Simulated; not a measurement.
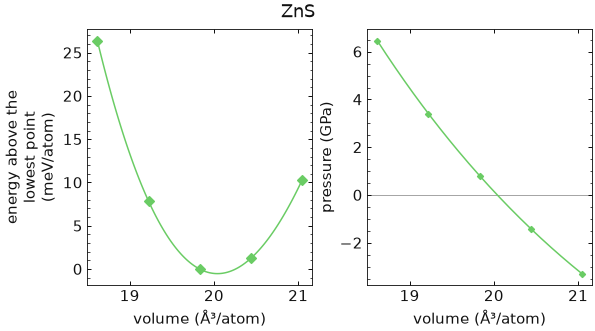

Computed with a development build: equation of state of a cubic crystal from periodic Kohn-Sham density functional theory without spin, third-order Birch-Murnaghan fit to the free energies; pressure corrected for the finite basis. Level: HSE06.

structure type zinc blende; atoms in cell 2; space group number 216; lattice centring face-centred primitive; k mesh 4×4×4; occupation method Fermi–Dirac; occupation width 0.05 eV; wave cutoff 660 eV; datasets hand-made PAW; density tolerance 1e-10 eV; bands 17; density cutoff ratio 5; search for lower states default; exchange singularity regularized.

Figure. Energy above the lowest point and pressure against volume for ZnS, space group F-43m (No. 216) (one of a set of cubic test structures, which need not be the stable phase).

A third-order Birch–Murnaghan fit gives V0 = 20.04 Å³/atom, B0 = 74.8 GPa and B′ = 4.2. The energy above the lowest point is 26.4 meV/atom at volume 18.62 Å³/atom and 10.2 meV/atom at 21.04 Å³/atom; the lowest computed point is at volume 19.83 Å³/atom (0.0 meV/atom). The pressure falls from 6.461 GPa at volume 18.62 Å³/atom to −3.291 GPa at 21.04 Å³/atom, and changes sign near 20.05 Å³/atom.

Keep in mind: modest k-mesh, values are not fully converged in k.

One of the inputs:
```
crystal:
  lattice:
    - [0.0, 2.706710858334, 2.706710858334]
    - [2.706710858334, 0.0, 2.706710858334]
    - [2.706710858334, 2.706710858334, 0.0]
  atoms:
    - { symbol: Zn, position: [0.0, 0.0, 0.0] }
    - { symbol: S, position: [0.25, 0.25, 0.25] }
kpoints:
  mp_grid: { grid: [4, 4, 4] }
hamiltonian:
  xc: hse06
  pseudopotentials: { kind: paw, source: dft }
scf:
  occupations: { method: fermi_dirac, width: 0.05 }
  convergence: { dr2_threshold: "1e-10 eV" }
  exx: { energy_threshold: "2e-8 eV", singularity: regularized }
output:
  forces: true
  stress: true
  eigenvalues: true
```

Run as:
```bash
dft run input.yaml --threads 2
```
